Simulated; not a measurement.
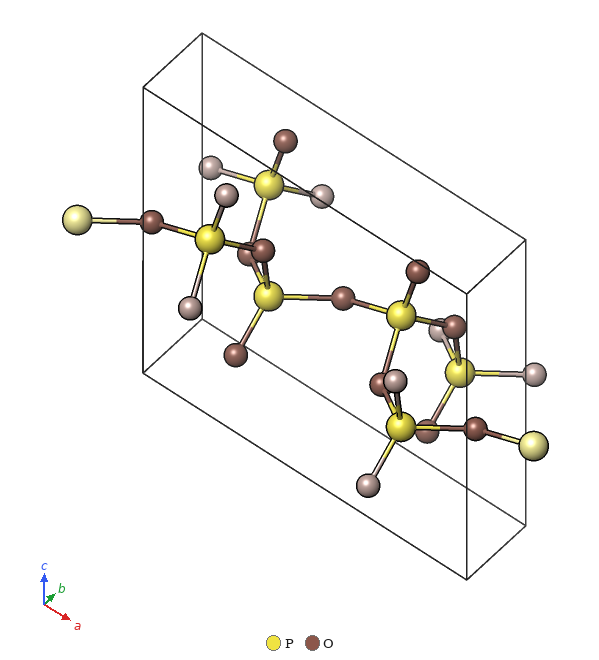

We look at a ball-and-stick model of the crystal slightly off an axis. Atoms at the boundary of the conventional unit cell (the box) are drawn once for each face, edge or corner they touch. The bonded neighbours beyond the faces are included, in fainter colours.

P2O5, space group C2 (No. 5), a = 8.306 Å, b = 4.481 Å, c = 6.388 Å, α = 90.00°, β = 119.11°, γ = 90.00°. Starting structure: a structure type filled with these elements by a generator (whether the compound takes this form wasn't checked). Earlier steps of the study may have refined or changed the cell and positions. It was the input of a calculation with the program.

This one geometry was computed with an electronic-structure code (DFT, plane waves, PAW) at three levels of theory: LDA, r2SCAN and PBE.

Q: Which level gives the highest pressure at this volume, and what does that say about its equilibrium volume?

A: Highest: PBE (0.0 GPa), which points to the largest equilibrium volume. Lowest, with the smallest volume: LDA (-6.2 GPa). Levels within 0.5 GPa of each other can't be told apart.

Q: How does the band gap change with the level of theory?

A: LDA: a gap of 5.08 eV, direct; PBE: a gap of 5.20 eV, direct; r2SCAN: a gap of 5.86 eV, direct.

Q: Collect the results in a table.

A:
| level | cutoff (eV) | k-mesh of the run's cell | gap (eV) | pressure (GPa) |
| --- | --- | --- | --- | --- |
| LDA | 420 | 6×6×4 | 5.08 | -6.2 |
| r2SCAN | 500 | 6×6×4 | 5.86 | -5.2 |
| PBE | 420 | 6×6×4 | 5.20 | 0.0 |

Gaps are taken on the k-mesh or band path of each run.

Wall time of the runs with 7 atoms in the input: LDA single point, 2.8 min; PBE single point, 2.8 min; r2SCAN single point, 4.5 min. They ran on one thread of Arm Neoverse V1. Launch command: `dft run input.yaml --threads 1 --pin off --max-ram 2560MiB --backend cpu --events-out ev --progress --plain --runs-dir out`. This isn't a like-for-like benchmark. The hosts were shared, and the program was a development build.
